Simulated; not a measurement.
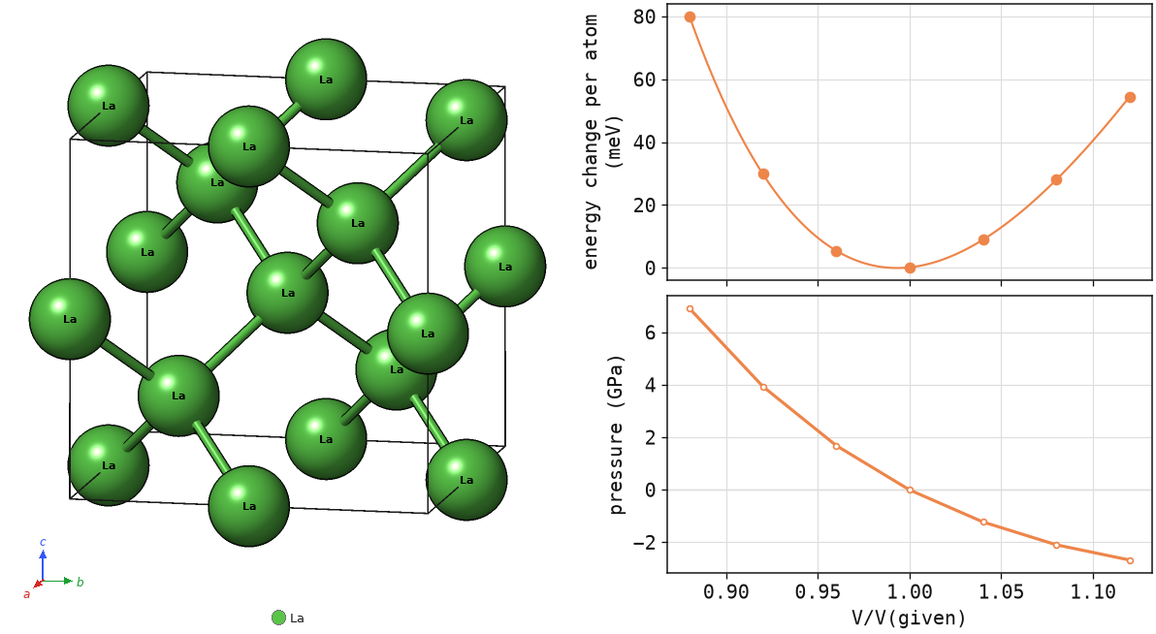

The picture above shows the energy change per atom and pressure against V/V(given) for La, space group Fd-3m (No. 227). The conventional cell is drawn beside the plot.

Cell as given: a = 4.777 Å, b = 4.777 Å, c = 4.777 Å, α = 60.00°, β = 60.00°, γ = 60.00°; 2 atoms.

Computed with an electronic-structure code: plane-wave DFT, scalar-relativistic PAW made under PBE with cores redone for the functional, no dispersion; the given relaxed cell is scaled uniformly, energy at zero smearing counts from the unscaled cell, pressure at the given Fermi-Dirac smearing is positive in compression. Level: RPBE, no spin polarisation.

- wave cutoff: 420 eV
- smearing width: 0.1 eV
- k mesh: 9×9×9

V(given) is 38.53 Å³/atom; the printed pressures vanish at a volume slightly off the minimum of the energy fit, as a finite basis (Pulay stress) and smearing make them.

### How stiff is the solid, and where is its volume at rest?

A third-order Birch–Murnaghan fit gives V0 = 38.27 Å³/atom, B0 = 38.1 GPa.

### What does the pressure do across the range?

It falls from 6.90 GPa at V/V(given) 0.88 to −2.68 GPa at 1.12, and changes sign near 1.00.

The computed values:

```
V/V(given)  energy change per atom (meV)  pressure (GPa)
      0.88                         79.90            6.90
      0.92                         29.98            3.93
      0.96                          5.36            1.68
      1.00                          0.00           -0.01
      1.04                          8.95           -1.23
      1.08                         28.16           -2.10
      1.12                         54.40           -2.68
```

Time and hardware: 7 timed runs behind this (RPBE equation of state; inputs of 2 atoms) needed 0.89 to 1.4 s of wall time each (median 0.97 s), on 2 threads (processor not recorded). The program was a development build.
